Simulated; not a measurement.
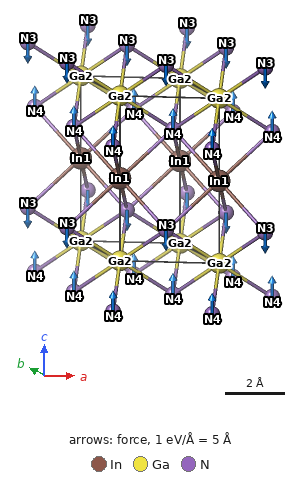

Starting geometry of a crystal of InGaN2 (a generated structure, set up in P-3m1) (coarse preliminary run) with the computed forces as blue arrows. Style: ball-and-stick. Shown: the cell of the calculation, slightly off an axis.

Theory: DFT PBE, scalar-relativistic, plane waves, PAW. Set-up: plane-wave cutoff 420 eV; k-point mesh 6 × 6 × 4; occupations gaussian; smearing width 0.1 eV; no spin polarisation; cell and atoms relaxed; force threshold 0.04 eV/Å; at most 70 steps.

Q: Is this structure relaxed? If not, where do the atoms go?

A: It isn't relaxed: the largest force vector, on N atoms, is 0.15 eV/Å. The atoms end up moving mostly along the starting forces (cosine between the two patterns 1.00). The largest moves relative to the cell, 0.039 Å, are those of N3 and N4. N3 goes along −c. In and Ga stay in place. The drawn cell changes as follows: a = b 3.430 → 3.153 Å (−8.1 %), c 5.806 → 5.431 Å (−6.5 %); the volume changes by −21.0 %. Some distances before and after: Ga2–N3 2.396 → 2.192 Å, In1–N3 2.518 → 2.355 Å. The space group stays P-3m1 (No. 164). Over 5 accepted moves (7 points after the start) the energy falls by 273 meV per atom. Largest force component: 0.15 eV/Å at the start, 0.0038 eV/Å at the end. The pressure goes from −22.04 to 0.02 GPa. At 2 points the geometry stayed and the basis and grid were re-selected for the new cell (energy shift of 3.3 meV per atom at most each time). The run took 17 s on 1 thread of Arm Neoverse V1, on a shared host, peak memory 0.35 GiB.
